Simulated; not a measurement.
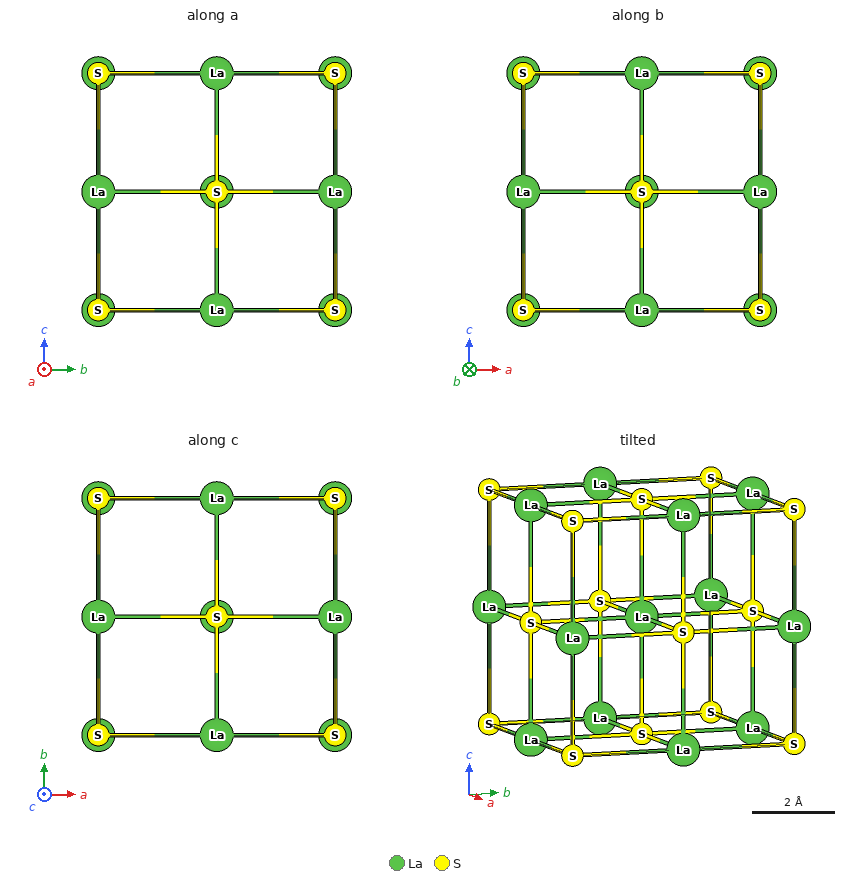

This ball-and-stick model is shown along the a axis, along the b axis, along the c axis and slightly off an axis. The conventional unit cell is outlined; an atom on or near a face, edge or corner is repeated at each equivalent position.

Lattice parameters: a = 5.830 Å, b = 5.830 Å, c = 5.830 Å, α = 90.00°, β = 90.00°, γ = 90.00°.

### Put the structure into a table of Wyckoff sites.

Space group Fm-3m (No. 225).
```csv
atom,site,x,y,z
La,4b,0.5000,0.0000,0.0000
S,4a,0.0000,0.0000,0.0000
```

Starting structure: a structure type known for this compound. The cell was then set to another volume. It went into a calculation with the program.

Timing: a run of the PBEsol single point behind this needed 0.59 s of wall time on 8 threads of Intel Xeon Platinum 8259CL (Skylake/Cascade Lake). Shared host; development build.
